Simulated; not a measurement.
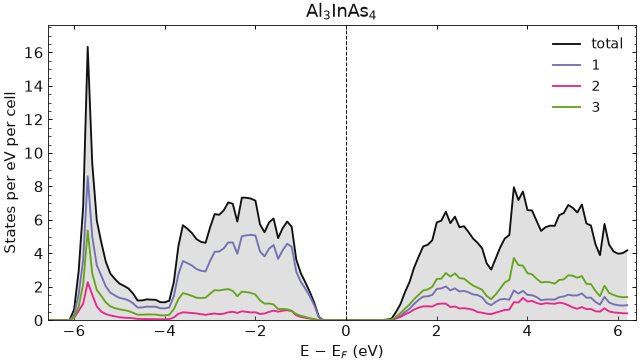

Density of states. Energies are counted from the Fermi level. The partial curves are projected on Löwdin-orthogonalised atomic shells.

Structure: Al₃InAs₄, space group I-42m, 8 atoms in the cell.

DFT PBE, scalar-relativistic, plane waves, PAW, no spin polarisation, 8×8×8 k mesh, Gaussian smearing of 0.02 eV.

Q: Assign each number in the legend. The candidates: Al, As, In.

A: 1 is As; 2 is In; 3 is Al.

Q: Is there a gap at the Fermi level, and how wide?

A: There is a gap; over the k points computed it is 1.15 eV.

The structure is an invented one, so it need not be a known or stable phase.

Timing: the PBE single point behind this took 11 min (wall time) on one thread of Intel Xeon at 2.5 GHz (Skylake/Cascade Lake). Shared host; development build.
